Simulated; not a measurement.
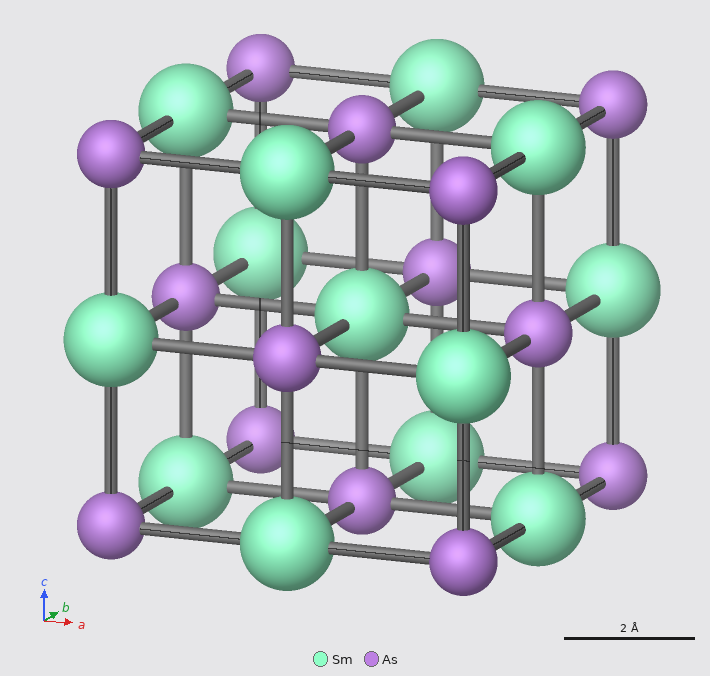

The image is a ball-and-stick drawing of a crystal, viewed slightly off an axis. The parallelepiped is the conventional unit cell.

Question: What is the formula unit?

Answer: SmAs. The cell holds 4 Sm, 4 As, counting shared atoms by their share.

Question: What are the crystal system and the lattice centring?

Answer: Face-centred cubic.

Question: Give the prototype.

Answer: Rock salt (NaCl type).

Question: Describe the environment of the Sm atoms.

Answer: Six As in an octahedral arrangement at about 3.0 Å.

Question: In how many dimensions do the bonds extend?

Answer: The bonds build a three-dimensional framework.

The cell started as a structure type known for this compound. Earlier steps of the study, as a rule a relaxation of our own, may have changed the cell and positions, so they can lie some per cent off the listed ones. It went into a calculation with the program.

The LDA+U single point behind this (4 atoms in its input) took 9.8 s (wall time) on 4 threads of Arm Neoverse V1, with a peak memory of 0.72 GiB. The host was shared, so the time is rough. The program was a development build.
